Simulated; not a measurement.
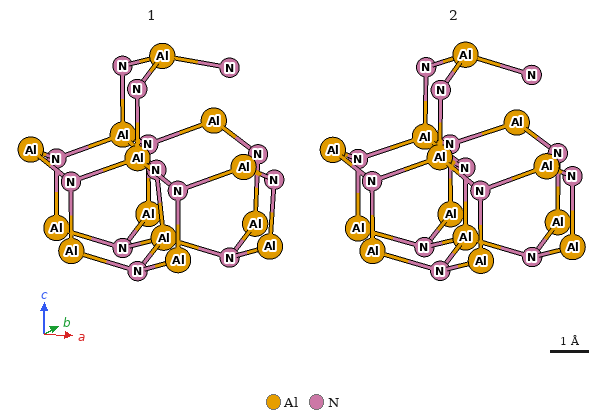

Two geometries of a defect cell of composition Al47N48, drawn at one scale. One is the start of a relaxation, the other its converged end. Style: ball-and-stick. Shown: the atoms within 4.2 Å of the atom that moves most (axes of the cell of the calculation (origin shifted)), slightly off an axis.

Level of theory: DFT, PBEsol, PAW, plane waves. (plane-wave cutoff 420 eV; k-point mesh 1 × 1 × 1; mesh shifted by (0.25, 0.25, 0.25); collinear spin; atoms relaxed in a fixed cell; force threshold 0.03 eV/Å; at most 80 steps)

**Which of the two is the end point?**

Structure 1 is the relaxed one. The largest moves, 0.20 Å, are those of N atoms. Largest moves by element: N 0.20 Å, Al 0.07 Å. The lattice vectors keep their values. Some distances before and after: Al–N 1.947 → 1.876 Å, Al–N 1.844 → 1.893 Å, Al–N 1.921 → 1.878 Å, Al–N 1.929 → 1.891 Å. Among the angles between lasting bonds that change: N–Al–N 111.1° → 103.7°, Al–N–Al 106.5° → 113.2°, N–Al–N 108.1° → 114.4°. After 3 geometry steps the energy has fallen by 1.606 eV per cell of the calculation. The largest force component goes from 1.7 to 0.026 eV/Å.

Timing: the PBEsol relaxation behind this (95 atoms in its input) took 4 s on one NVIDIA GB200 GPU, with 8 threads of Arm Neoverse V2. Command: `dft run in.yaml --threads 8 --pin off --max-ram 118750MiB --runs-dir r --events-out ev --progress --plain --backend cuda --devices 0, --max-vram 170GiB`. The host was shared with other jobs. The program was a development build.
